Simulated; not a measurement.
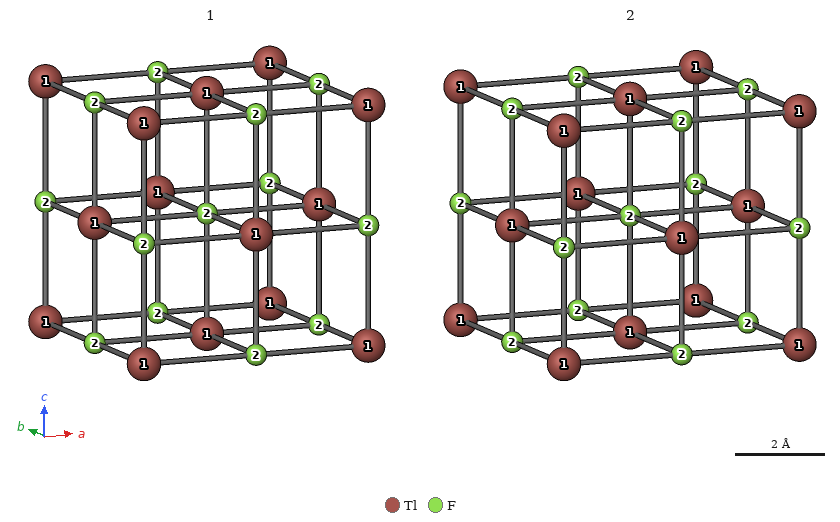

Two geometries of crystalline TlF (built on the rocksalt type) at its r2SCAN-relaxed geometry: one is the relaxed structure, the other was perturbed away from it. A ball-and-stick model of the conventional cell (4 times the calculation's cell), seen slightly off an axis. Lengths and directions refer to the drawn axes.

Computed with DFT, r2SCAN, plane waves, PAW. Settings: plane-wave cutoff 500 eV; k-point mesh 8 × 8 × 8; occupations fixed; no spin polarisation.

### Which one is perturbed?

Structure 2 is the perturbed one. The cell is strained by −3.0 % along c and +5.0 % across it (volume +6.9 %). The atoms and the free axis were relaxed with r2SCAN under that strain, and this is a single point on that geometry. Some distances before and after: F–Tl 2.783 → 2.698 to 2.922 Å. The space group (tolerance 0.01 Å) goes from Fm-3m (No. 225) to I4/mmm (No. 139). The energy rises by 20.0 meV per atom. Pressure: 0.0 GPa before, −1.7 GPa after. The principal stresses (compression positive) are 0.0 GPa along c and −2.6 GPa across it. All forces vanish by symmetry.

Of two timed runs behind this (r2SCAN single point; inputs of 2 atoms), the shorter took 1.2 s of wall time and the longer 2 s, on 4 threads of Arm Neoverse V1. Launch command: `dft run input.yaml --threads 4 --pin off --max-ram 4608MiB --backend cpu --events-out ev --progress --plain --runs-dir out`. The hosts were shared, so the times are rough. The program was a development build.
